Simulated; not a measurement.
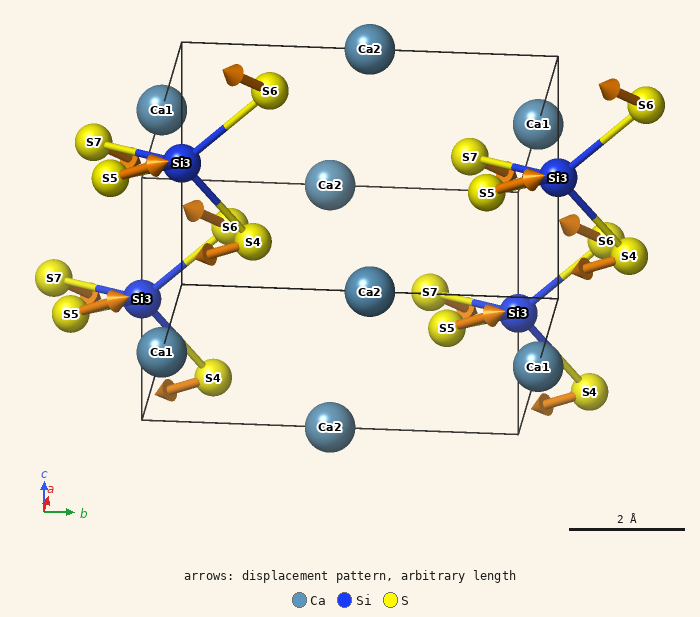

Phonons of a crystal of Ca2SiS4 (a generated structure), space group P-42m (No. 111), at the zone centre. The optical levels lie at 88i, 69 (×2), 141 (×2), 158, 158, 197, 250, 256 (×2), 298, 305 (×2), 371, 400, 507 (×2) cm⁻¹. One mode is drawn. Displacements are drawn as orange arrows; their common scale and sign are arbitrary. Style: ball-and-stick. Shown: the cell of the calculation, from a free direction. Only the shorter bonds are drawn.

These are results of DFT PBE, scalar-relativistic, plane waves, PAW, not measurements. Set-up: plane-wave cutoff 420 eV; k-point mesh 4 × 4 × 6; occupations fixed; no spin polarisation.

Frequencies are those without the non-analytic (LO–TO) term.

Q: To which level does it belong?

A: The level at 298 cm⁻¹. This is the B₁ mode, optical level 9 of 13, counted from below (1 lower level is imaginary, so the structure is unstable), Raman-active by symmetry. The Ca and Si atoms stay at rest; atoms of one kind move against one another, with no net shift of their sublattice.

The PBE phonon run behind this took 16 min of wall time on one thread of Intel Xeon at 2.5 GHz (Skylake/Cascade Lake), with a peak memory of 1.6 GiB. Command: `dft run input.yaml --threads 1 --pin off --max-ram 2560MiB --backend cpu --events-out ev --progress --plain --runs-dir out`. The host was shared, and the program was a development build.
